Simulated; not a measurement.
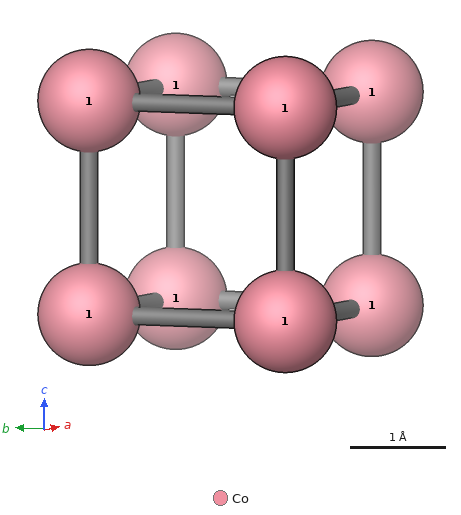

*The structure (ball-and-stick view of the cell of the calculation, seen at an oblique angle; atoms are numbered from 1 in the order of the input). An atom can appear more than once, as a periodic image.*

Single-point calculation, with input and output: Co (part 1 of 2)

Co (1 atom in the cell), computed with DFT, LDA, plane waves, PAW, spin-polarised.

Some settings of this run were made unusual or wrong on purpose. Figures and captions count atoms from 1; the log counts them from 0 in places.

Input file:
```yaml
crystal:
  lattice:
    - [2.2554270947, 0.0, 0.0]
    - [0.0, 2.2554270947, 0.0]
    - [0.0, 0.0, 2.2554270947]
  atoms:
    - { symbol: Co, position: [0.0, 0.0, 0.0], spin: 1.7 }
magnetization:
  spin_polarized: true
kpoints:
  mp_grid: { grid: [17, 17, 17] }
  band_path:
    path:
      - [0.0, 0.0, 0.0]
      - [0.0, 0.5, 0.0]
      - [0.5, 0.5, 0.0]
      - [0.0, 0.0, 0.0]
      - [0.5, 0.5, 0.5]
      - [0.0, 0.5, 0.0]
      - [0.5, 0.5, 0.5]
      - [0.5, 0.5, 0.0]
    npoints: 8
scf:
  occupations: { method: methfessel_paxton, width: 2.0 }
  max_iter: 100
hamiltonian:
  xc: lda
  pseudopotentials: { kind: paw }
output:
  forces: true
  stress: true
  eigenvalues: true
  populations: true
```

Run on 1 thread of Arm Neoverse V1, 24 GiB of memory available, shared host.

Launch command:
```bash
dft run input.yaml --threads 1 --pin off --max-ram 3072MiB --backend cpu --events-out ev --progress --plain --runs-dir out
```

Log:
```
band count auto-derived: 16 (N_el = 17.0; filled up to band 9; 14 by the electrons, moments and atoms)
Engine: dft, aarch64-unknown-linux-gnu
Pseudopotentials: kind: paw
Pseudopotential: Co, paw, valence charge 17, recommended cutoff 420 eV (normal), Co.paw
Functional definition: SPW92
  exchange = slater_x
  correlation = pw_c
Crystal: 1 atoms, lattice volume = 11.473 Å³
Basis set: ecut = 420 eV, 251 PW (Γ)
Bands: 16, of which v1, the nominal top of the filled ones, is band 9 counted from 1 (8 counted from 0)
Symmetry: 48 space group operations
Space group: Pm-3m (ITA 221), of the structure as read, at distance tolerance 2.3e-5 Å
Magnetic group: BNS 221.92 (UNI 1594), of the structure as read, at distance tolerance 2.3e-5 Å
k-points: 165 of 4913
Non-local potential: Co, projectors of the file, l = 0: 3, l = 1: 2, l = 2: 3, l = 3: 1
PAW form: soft (Blöchl's): semilocal exchange-correlation on the pseudo side does not see the compensation charge
PAW frozen core: Co, regenerated for the run's functional, and the local potential with it (the file was generated under x = pbe(κ = 0.804, μ = 0.2195149727645171), c = pbe(β = 0.06672455060314922))
PAW one-centre angular grid: Co, 590 points (default); XC on 64 Gauss nodes
Initial density: superposition of atomic densities (chi_scale 0.1, normalization cell)
Starting moments: Σ|m| = 1.7 μB on 1 of 1 site
Initial wavefunctions: pseudopotential atomic-orbital guess
Functional: x = slater, c = lda
SCF iter   1: F=—  HF=-5063.186643 eV  |F-HF|=—  |Δ(HF+E_count)|=         —  Δρ=2.44e-1 (↑2.44e-1 ↓1.26e-1)  dr2=1.00e0  dr2_m=3.55e0  M=0.340 μB ∫|m|=0.341 μB  β_m=0.30  ethr=3.10e-3  ⟨swp⟩=4.5  Hψ=22532  notcnv=0
Mixer restart at iter 1: flushing history
preconditioner: auto → none  [metal: Δε(μ)=0.011 eV  Ē_g=19.725 eV  σ=2.000 eV  W_gap=0.00  n_scr=6 (ndim 8)  ℏωp=32.9 eV  f_vac=0.000  D(μ)=1.50/eV (n_scr^D=26)  sad-step TF]
SCF iter   2: F=—  HF=-5062.788305 eV  |F-HF|=—  |Δ(HF+E_count)|=   3.98e-1  Δρ=1.37e-1 (↑1.37e-1 ↓1.34e-1)  dr2=9.00e-3  dr2_m=1.92e0  M=0.292 μB ∫|m|=0.292 μB  β_m=0.57  ethr=3.10e-3  ⟨swp⟩=1.2  Hψ=8245  notcnv=0
SCF iter   3: F=—  HF=-5064.275814 eV  |F-HF|=—  |Δ(HF+E_count)|=    1.49e0  Δρ=1.48e-1 (↑1.48e-1 ↓5.23e-2)  dr2=2.32e0  dr2_m=2.80e-1  M=0.100 μB ∫|m|=0.100 μB  β_m=0.57  ethr=5.29e-5  ⟨swp⟩=3.2  Hψ=11838  notcnv=0
SCF iter   4: F=—  HF=-5063.559131 eV  |F-HF|=—  |Δ(HF+E_count)|=   7.17e-1  Δρ=1.61e-2 (↑2.60e-3 ↓1.61e-2)  dr2=1.75e-2  dr2_m=5.87e-3  M=0.025 μB ∫|m|=0.025 μB  β_m=0.79  ethr=5.29e-5  ⟨swp⟩=3.0  Hψ=13081  notcnv=0
SCF iter   5: F=—  HF=-5063.568176 eV  |F-HF|=—  |Δ(HF+E_count)|=   9.04e-3  Δρ=6.88e-3 (↑6.88e-3 ↓6.38e-3)  dr2=1.05e-2  dr2_m=2.37e-5  M=-0.000 μB ∫|m|=0.001 μB  β_m=0.89  ethr=5.29e-5  ⟨swp⟩=2.0  Hψ=9628  notcnv=0
SCF iter   6: F=—  HF=-5063.565551 eV  |F-HF|=—  |Δ(HF+E_count)|=   2.63e-3  Δρ=6.50e-4 (↑1.07e-4 ↓6.50e-4)  dr2=2.82e-5  dr2_m=1.19e-5  M=-0.001 μB ∫|m|=0.001 μB  β_m=0.87  ethr=5.29e-5  ⟨swp⟩=2.2  Hψ=8003  notcnv=0
SCF iter   7: F=—  HF=-5063.565559 eV  |F-HF|=—  |Δ(HF+E_count)|=   8.47e-6  Δρ=6.32e-5 (↑6.26e-5 ↓6.32e-5)  dr2=4.95e-9  dr2_m=4.10e-7  M=-0.000 μB ∫|m|=0.000 μB  β_m=0.87  ethr=1.66e-7  ⟨swp⟩=2.0  Hψ=7627  notcnv=0
SCF iter   8: F=—  HF=-5062.038249 eV  |F-HF|=—  |Δ(HF+E_count)|=         —  Δρ=3.79e-3 (↑3.79e-3 ↓3.79e-3)  dr2=2.40e-3  dr2_m=7.67e-11  M=-0.000 μB ∫|m|=0.000 μB  β_m=0.87  ethr=2.91e-11  ⟨swp⟩=2.3  Hψ=9011  notcnv=0
Mixer restart at iter 8: flushing history
iteration 8: the input's own smearing fills from here on; a Gaussian of 2 eV has filled iterations ahead of it
SCF iter   9: F=—  HF=-5062.040972 eV  |F-HF|=—  |Δ(HF+E_count)|=   2.72e-3  S|Δr|=    0.00e0  Δρ=7.72e-3 (↑7.72e-3 ↓7.72e-3)  dr2=1.46e-2  dr2_m=3.99e-12  M=-0.000 μB ∫|m|=0.000 μB  β_m=0.46  ethr=2.91e-11  ⟨swp⟩=5.8  Hψ=18964  notcnv=0  recentre
SCF iter  10: F=—  HF=-5062.037742 eV  |F-HF|=—  |Δ(HF+E_count)|=   3.23e-3  S|Δr|=    0.00e0  Δρ=1.75e-3 (↑1.75e-3 ↓1.75e-3)  dr2=5.42e-4  dr2_m=1.86e-11  M=-0.000 μB ∫|m|=0.000 μB  β_m=0.57  ethr=2.91e-11  ⟨swp⟩=5.9  Hψ=19417  notcnv=0
SCF iter  11: F=—  HF=-5062.037623 eV  |F-HF|=—  |Δ(HF+E_count)|=   1.19e-4  S|Δr|=    0.00e0  Δρ=1.60e-4 (↑1.60e-4 ↓1.60e-4)  dr2=6.87e-6  dr2_m=1.16e-12  M=-0.000 μB ∫|m|=0.000 μB  β_m=0.75  ethr=2.91e-11  ⟨swp⟩=4.5  Hψ=15295  notcnv=0
iter 12 met the thresholds in force, and the SCF goes on: an eigenvalue changes by 0.63 meV, over its tolerance of 0.50 meV (output.eigenvalues, Limitations)
SCF iter  12: F=-5062.037622 eV  HF=-5062.037622 eV  |F-HF|=1.21e-8  |Δ(HF+E_count)|=   7.54e-7  S|Δr|=    0.00e0  Δρ=8.48e-6 (↑8.35e-6 ↓8.48e-6)  dr2=1.85e-8  dr2_m=4.84e-13  M=-0.000 μB ∫|m|=0.000 μB  β_m=0.88  ethr=2.91e-11  ⟨swp⟩=5.6  Hψ=25057  notcnv=0
SCF iter  13: F=-5062.037622 eV  HF=-5062.037622 eV  |F-HF|=1.07e-10  |Δ(HF+E_count)|=   2.09e-9  S|Δr|=    0.00e0  Δρ=8.94e-7 (↑7.78e-7 ↓8.94e-7)  dr2=1.94e-10  dr2_m=3.84e-13  M=-0.000 μB ∫|m|=0.000 μB  ethr=2.91e-11  ⟨swp⟩=1.9  Hψ=14687  notcnv=0
SCF 1 converged in 13 iterations: F = -5062.037622 eV  dr2 = 1.94e-10
  greatest PAW one-centre occupation: 1.001 electrons in one spin orbital (limit 2), on the Co atom at site 0 (counted from 0), in its partial waves of l = 1
Initial density: read from a saved state, or passed on in memory by an earlier SCF of this step, an earlier step, the calling program or the single point that the run made first
Starting moments: Σ|m| = 1.7 μB on 1 of 1 site; this step starts from the density that it was given
Initial wavefunctions: those read from a saved state, or passed on in memory by an earlier step or the calling program
iter 1 solved again at ethr=1.37e-5 eV; its pass at ethr=3.10e-3 eV (dr2=2.32e-3 eV) is discarded
SCF iter   1: F=—  HF=-5061.784569 eV  |F-HF|=—  |Δ(HF+E_count)|=         —  Δρ=4.64e-3 (↑4.63e-3 ↓4.64e-3)  dr2=2.32e-3  dr2_m=6.25e-12  M=-0.000 μB ∫|m|=0.000 μB  β_m=0.30  ethr=1.37e-5  ⟨swp⟩=1.0  Hψ=27641  notcnv=0
preconditioner: auto → none  [metal: Δε(μ)=0.006 eV  Ē_g=20.029 eV  σ=0.100 eV  W_gap=0.01  n_scr=6 (ndim 8)  ℏωp=32.9 eV  f_vac=0.000  D(μ)=2.70/eV (n_scr^D=56)]
SCF iter   2: F=—  HF=-5061.783838 eV  |F-HF|=—  |Δ(HF+E_count)|=   7.31e-4  Δρ=2.92e-3 (↑2.92e-3 ↓2.92e-3)  dr2=5.88e-4  dr2_m=7.95e-12  M=-0.000 μB ∫|m|=0.000 μB  β_m=0.42  ethr=1.37e-5  ⟨swp⟩=1.0  Hψ=5280  notcnv=0
SCF iter   3: F=—  HF=-5061.783540 eV  |F-HF|=—  |Δ(HF+E_count)|=   2.98e-4  Δρ=1.74e-3 (↑1.74e-3 ↓1.74e-3)  dr2=5.06e-4  dr2_m=1.17e-11  M=-0.000 μB ∫|m|=0.000 μB  β_m=0.44  ethr=3.46e-6  ⟨swp⟩=2.3  Hψ=7294  notcnv=0
SCF iter   4: F=—  HF=-5061.783371 eV  |F-HF|=—  |Δ(HF+E_count)|=   1.69e-4  Δρ=5.54e-5 (↑5.54e-5 ↓5.47e-5)  dr2=8.03e-7  dr2_m=1.90e-11  M=-0.000 μB ∫|m|=0.000 μB  β_m=0.67  ethr=2.98e-6  ⟨swp⟩=1.0  Hψ=5290  notcnv=0
SCF iter   5: F=-5061.783371 eV  HF=-5061.783371 eV  |F-HF|=2.61e-7  |Δ(HF+E_count)|=   1.03e-7  Δρ=4.11e-5 (↑4.11e-5 ↓4.01e-5)  dr2=3.78e-7  dr2_m=3.09e-11  M=-0.000 μB ∫|m|=0.000 μB  ethr=4.72e-9  ⟨swp⟩=2.6  Hψ=9846  notcnv=0
SCF 2 converged in 5 iterations: F = -5061.783371 eV  dr2 = 3.78e-7
iter 1 solved again at ethr=2.28e-9 eV; its pass at ethr=5.88e-6 eV (dr2=3.87e-7 eV) is discarded
SCF iter   1: F=—  HF=-5061.783371 eV  |F-HF|=—  |Δ(HF+E_count)|=         —  Δρ=4.16e-5 (↑4.16e-5 ↓4.06e-5)  dr2=3.87e-7  dr2_m=3.09e-11  M=-0.000 μB ∫|m|=0.000 μB  ethr=2.28e-9  ⟨swp⟩=1.0  Hψ=34257  notcnv=0
preconditioner: auto → none  [metal: Δε(μ)=0.008 eV  Ē_g=19.983 eV  σ=0.100 eV  W_gap=0.02  n_scr=6 (ndim 8)  ℏωp=32.9 eV  f_vac=0.000  D(μ)=2.70/eV (n_scr^D=56)]
SCF iter   2: F=—  HF=-5061.908988 eV  |F-HF|=—  |Δ(HF+E_count)|=   1.26e-1  Δρ=4.87e-3 (↑4.87e-3 ↓3.36e-3)  dr2=1.46e-4  dr2_m=1.78e-3  M=1.527 μB ∫|m|=1.560 μB  ethr=6.96e-6  ⟨swp⟩=1.0  Hψ=30595  notcnv=0
SCF iter   3: F=—  HF=-5061.909523 eV  |F-HF|=—  |Δ(HF+E_count)|=   5.35e-4  Δρ=2.16e-4 (↑2.16e-4 ↓1.11e-4)  dr2=6.15e-6  dr2_m=5.01e-7  M=1.547 μB ∫|m|=1.582 μB  ethr=5.88e-6  ⟨swp⟩=1.0  Hψ=11887  notcnv=0
SCF iter   4: F=-5061.909522 eV  HF=-5061.909522 eV  |F-HF|=8.96e-10  |Δ(HF+E_count)|=   1.08e-6  Δρ=8.90e-6 (↑8.90e-6 ↓2.51e-6)  dr2=3.90e-9  dr2_m=3.00e-9  M=1.546 μB ∫|m|=1.581 μB  ethr=5.88e-10  ⟨swp⟩=1.9  Hψ=12993  notcnv=0
SCF iter   5: F=-5061.909522 eV  HF=-5061.909522 eV  |F-HF|=8.19e-10  |Δ(HF+E_count)|=  1.86e-10  Δρ=8.80e-6 (↑8.80e-6 ↓2.63e-6)  dr2=3.80e-9  dr2_m=2.99e-9  M=1.546 μB ∫|m|=1.581 μB  ethr=2.29e-11  ⟨swp⟩=1.1  Hψ=16823  notcnv=0
SCF 3 converged in 5 iterations: F = -5061.909522 eV  dr2 = 3.80e-9
  greatest PAW one-centre occupation: 1.003 electrons in one spin orbital (limit 2), on the Co atom at site 0 (counted from 0), in its partial waves of l = 1
iter 1 solved again at ethr=2.07e-6 eV; its pass at ethr=3.10e-3 eV (dr2=3.53e-4 eV) is discarded
```

Time and hardware: the run behind this needed 48 s on one thread of Arm Neoverse V1. The machine was shared, and the program was a development build.
